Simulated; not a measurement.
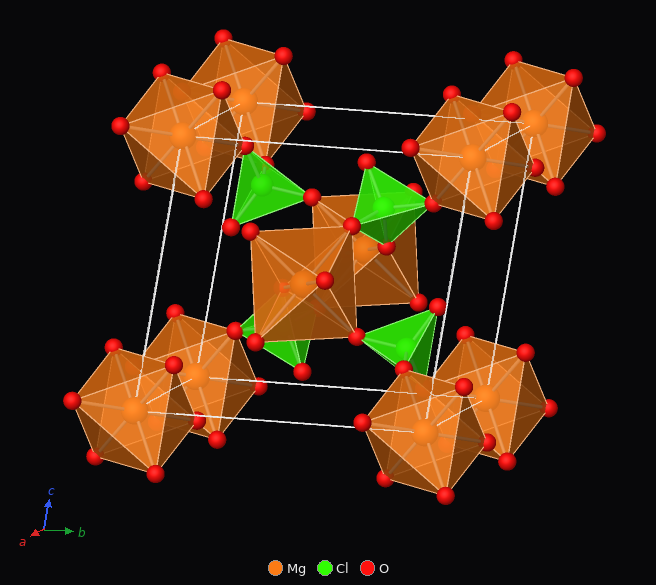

A polyhedral rendering, viewed slightly off an axis. One conventional unit cell is framed, with atoms on its boundary repeated. A few atoms beyond the faces are included. Cell: a = 4.921 Å, b = 8.528 Å, c = 7.977 Å, α = 90.00°, β = 118.77°, γ = 90.00°.

- The material is MgCl2O8.
- It belongs to space group P2_1/c (No. 14) and has a primitive monoclinic lattice.
- One cell contains 2 Mg, 4 Cl, 16 O, 22 atoms in all.
- The polyhedra are ClO4 tetrahedra and MgO6 octahedra; they share corners.
- Mg bonds to six O in an octahedral arrangement at about 2.1 Å. Each Cl has four O in a tetrahedral arrangement at about 1.4 to 1.5 Å.
- By contacts within bonding range, the coordination numbers are O 1 to 2 (mean 1.8).
- The bonds build a three-dimensional framework.

Starting structure: a measured structure from the Crystallography Open Database. The cell was then strained or its atoms displaced on purpose. The program was used for an electronic-structure calculation on it.

At this level of theory the cell isn't at rest (force components up to 0.7 eV/Å), so its distances can differ from those at equilibrium, the more so the softer the solid.

Time and hardware: the run behind this (22 atoms in its input) needed 47 s (wall time) on 2 threads of Arm Neoverse N1, with a peak memory of 0.81 GiB. The command was `dft run input.yaml --threads 2 --pin off --max-ram 5120MiB --backend cpu --events-out ev --progress --plain --runs-dir out`. The host was shared, and the program was a development build.
